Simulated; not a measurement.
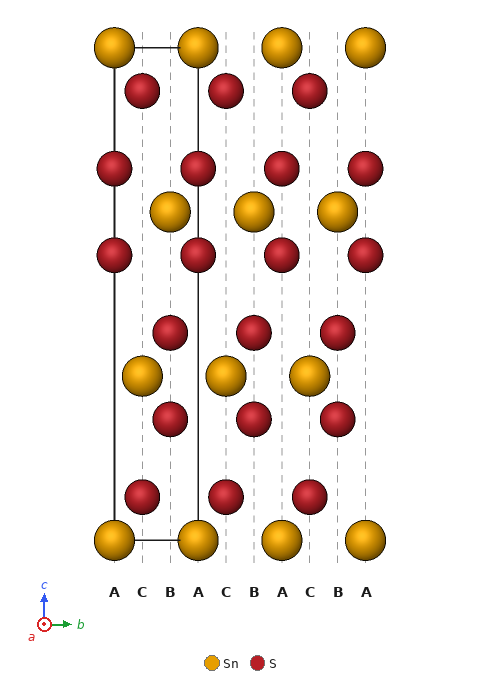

The picture looks along a close-packed row of the hexagonal mesh; c points upwards. The dashed lines mark the three columns A (0, 0), B (1/3, 2/3) and C (2/3, 1/3). The sequence starts with the first layer at or above the cell's origin.

The compound is SnS2 (space group R3m, No. 160), taken as the input geometry of an electronic-structure calculation (not necessarily at equilibrium); the starting structure was generated, so it need not be a known form of this composition.

> Give the sequence of layers in one repeat, with element and column.

Sn(A) – S(C) – S(B) – Sn(C) – S(B) – S(A) – Sn(B) – S(A) – S(C) (nine layers in 18.24 Å).

> How are the S layers alone stacked?

S layers alone: CBBAAC, a sequence in which some neighbouring layers lie directly above each other.

> Which positions between or in the S layers do the other atoms fill?

Sn: three trigonal-prismatic sites in each hexagonal cell. Three of the six gaps between S layers are empty, 2.88 Å wide.

> What short polytype symbol fits?

Polytype symbol 3R, the symbol of a layered MX2 polytype (number of slabs in the repeat and lattice).

Heights of the layers:

```json
{"layer": "1", "atoms (column)": "Sn(A)", "height (Å)": "0.00", "to next (Å)": "1.60"}
{"layer": "2", "atoms (column)": "S(C)", "height (Å)": "1.60", "to next (Å)": "2.88"}
{"layer": "3", "atoms (column)": "S(B)", "height (Å)": "4.48", "to next (Å)": "1.60"}
{"layer": "4", "atoms (column)": "Sn(C)", "height (Å)": "6.08", "to next (Å)": "1.60"}
{"layer": "5", "atoms (column)": "S(B)", "height (Å)": "7.68", "to next (Å)": "2.88"}
{"layer": "6", "atoms (column)": "S(A)", "height (Å)": "10.56", "to next (Å)": "1.60"}
{"layer": "7", "atoms (column)": "Sn(B)", "height (Å)": "12.16", "to next (Å)": "1.60"}
{"layer": "8", "atoms (column)": "S(A)", "height (Å)": "13.76", "to next (Å)": "2.88"}
{"layer": "9", "atoms (column)": "S(C)", "height (Å)": "16.64", "to next (Å)": "1.60"}
```

The r2SCAN dynamics run behind this (3 atoms in its input) took 1.8 min (wall time) on 4 threads of Arm Neoverse N1. Command: `dft run input.yaml --threads 4 --pin off --max-ram 3686MiB --backend cpu --events-out ev --progress --plain --runs-dir out`. The host was shared, and the program was a development build.
